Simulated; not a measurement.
The calculation's input:

```
crystal:
  lattice:
    - [3.5771396662, 0.0, 0.0]
    - [0.0, 3.5771396662, 0.0]
    - [0.0, 0.0, 7.5954833419]
  atoms:
    - { symbol: Li, position: [0.0, 0.0, 0.5] }
    - { symbol: Li, position: [0.5, 0.5, 0.5] }
    - { symbol: Li, position: [0.5, 0.0, 0.8824740137] }
    - { symbol: Li, position: [0.0, 0.5, 0.1175259863] }
    - { symbol: Zr, position: [0.5, 0.0, 0.1843812152] }
    - { symbol: Zr, position: [0.0, 0.5, 0.8156187848] }
    - { symbol: "N", position: [0.0, 0.0, 0.0] }
    - { symbol: "N", position: [0.5, 0.5, 0.0] }
    - { symbol: "N", position: [0.5, 0.0, 0.6488422432] }
    - { symbol: "N", position: [0.0, 0.5, 0.3511577568] }
basis:
  ecutwfc: 420
kpoints:
  mp_grid: { grid: [8, 8, 4] }
  band_path:
    path:
      - [[0.0, 0.0, 0.0], [0.0, 0.5, 0.0], [0.5, 0.5, 0.0], [0.0, 0.0, 0.0], [0.0, 0.0, 0.5], [0.0, 0.5, 0.5], [0.5, 0.5, 0.5], [0.0, 0.0, 0.5]]
      - [[0.0, 0.5, 0.0], [0.0, 0.5, 0.5]]
      - [[0.5, 0.5, 0.0], [0.5, 0.5, 0.5]]
    npoints: 14
hamiltonian:
  xc: pbe
scf:
  occupations: { method: gaussian, width: 0.02 }
  n_extra_bands: 25
output:
  forces: true
  stress: true
  eigenvalues: true
  populations: true
  dos: { projected: true, de: 0.02, nscf_kmesh: { grid: [12, 12, 6] } }
  bader: true
  write_density: true
  write_potential: true
  elf: true
  volumetric_format: npy
```

Launched as:

```sh
dft run input.yaml --threads 1 --pin off --max-ram 2560MiB --backend cpu --events-out ev --progress --plain --runs-dir out
```

Below, planes, directions and counts refer to the conventional cell (a = 3.58 Å, b = 3.58 Å, c = 7.60 Å, α = 90.00°, β = 90.00°, γ = 90.00°).

Space group P4/nmm; a structure generated by program, which may or may not match a known phase.

Computed with DFT PBE, scalar-relativistic, plane waves, PAW.

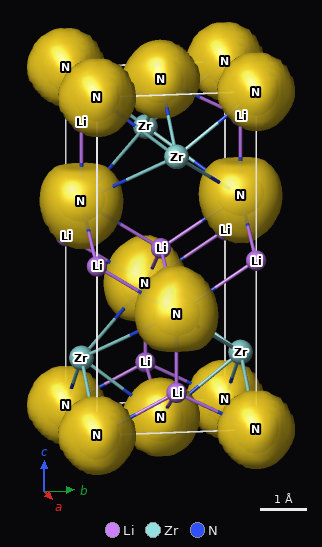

Li2ZrN2. Isosurface of the ELF at 0.75 (yellow), seen slightly off an axis. Only the valence region is drawn (cores and ρ < 0.01 e/Å³ removed). Sticks mark near contacts.

Question: What do the ELF domains correspond to?

Answer: The ELF exceeds this value in four regions wrapped around N (the valence shell of each), counted in one cell of 10 atoms. Regions shared between cells count once.

Values along the shortest contacts:
Li–N (1.77 Å): the ELF peaks at about 0.80 in the valence shell of N, 0.7 Å from its nucleus, and falls to about 0.15 next to Li: a closed-shell, largely ionic contact. Zr–N (2.27 Å): the ELF peaks at about 0.85 in the valence shell of N, 0.7 Å from its nucleus, and is about 0.25 at the midpoint (no shared electron pair shows on this line).

Question: How much charge does the calculation move between the atoms?

Answer: Electrons move from Li and Zr towards N. Bader charges: Li +0.82, Zr +2.01 and N −1.97 to −1.69 e.

Question: Does the calculation give a band gap?

Answer: It is gapped, with a Kohn–Sham gap of 0.67 eV on the k-point mesh (the band edges may lie off the mesh, which would make the gap smaller).

The PBE single point behind this (10 atoms in its input) took 4.1 min of wall time on one thread of Intel Xeon at 2.5 GHz (Skylake/Cascade Lake), with a peak memory of 0.63 GiB. The host was shared with other jobs. The program was a development build.
